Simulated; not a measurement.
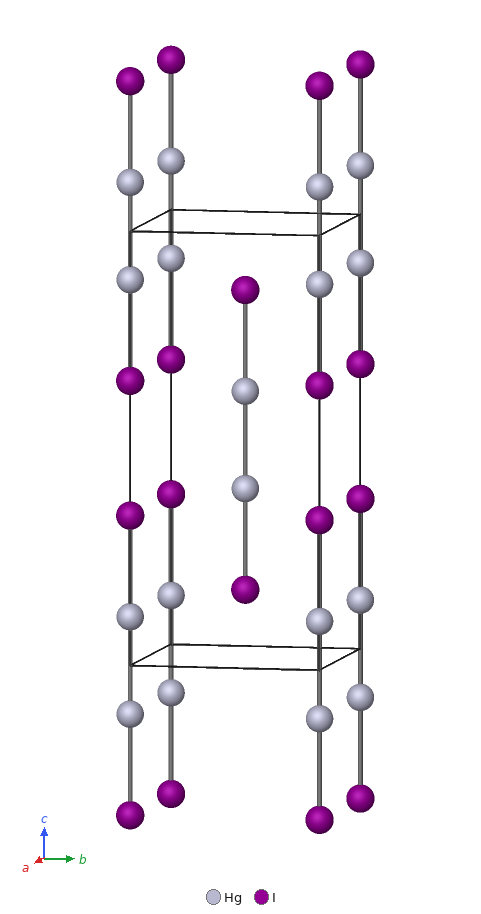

This ball-and-stick model is shown slightly off an axis. Lines trace the edges of the conventional unit cell. Finite groups of bonded atoms are drawn whole.

HgI, space group I4/mmm (No. 139), a = 5.24 Å, b = 5.24 Å, c = 11.82 Å, α = 90.00°, β = 90.00°, γ = 90.00°.

Method: DFT PBE, scalar-relativistic, plane waves, PAW; plane waves to 420 eV, k-points about 0.21 Å⁻¹ apart, Gaussian smearing of 0.02 eV, no spin polarisation.

Question: What does the calculation say: metal or gapped?

Answer: A semiconductor at this level, with a gap of 1.75 eV, indirect; the smallest direct gap is 2.02 eV.

Question: State the hydrostatic pressure.

Answer: The computed pressure is 0.0 GPa, close to zero.

It goes back to a structure as deposited in the Crystallography Open Database. Earlier steps of the study, as a rule a relaxation of our own, may have changed the cell and positions, so they can lie some per cent off the listed ones. It went into a calculation with the program.

Cost: the PBE single point behind this (4 atoms in its input) took 3.5 min (wall time) on one thread of Intel Xeon at 2.5 GHz (Skylake/Cascade Lake), with a peak memory of 0.97 GiB. The host was shared with other jobs. The program was a development build.
